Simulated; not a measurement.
```
CELL_PARAMETERS angstrom
2.50013 0.00000 0.00000
0.00000 2.50013 0.00000
0.00000 0.00000 2.50013
ATOMIC_POSITIONS crystal
Be 0.00000 0.00000 0.00000
Be 0.50000 0.50000 0.50000
```

Space group Im-3m; a generated structure, not necessarily the stable one; PAW files of the earlier set (soft_1).

Computed with DFT, PBE, PAW with the program's earlier generated frozen-core files (soft_1), scalar-relativistic.

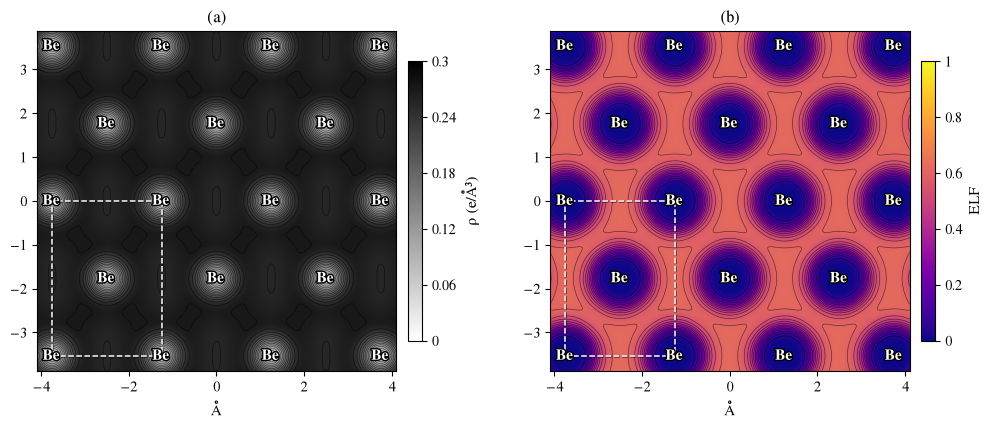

Be. (a) valence charge density (pseudo); (b) electron localisation function on the (101) plane of the conventional cell.

The density is the valence pseudo-density of a PAW calculation; it isn't the true density close to the nuclei.

> What does the map show?

- Atoms in the plane: Be.
- Be–Be (2.17 Å): the density is about 0.27 e/Å³ at the midpoint; the ELF reaches about 0.60 near the midpoint.
- Between the atoms the lowest density in this plane is 0.25 e/Å³.

The run behind this took 5.5 s of wall time on one thread of Arm Neoverse V2, with a peak memory of 0.27 GiB. The host was shared with other jobs. The program was a development build.
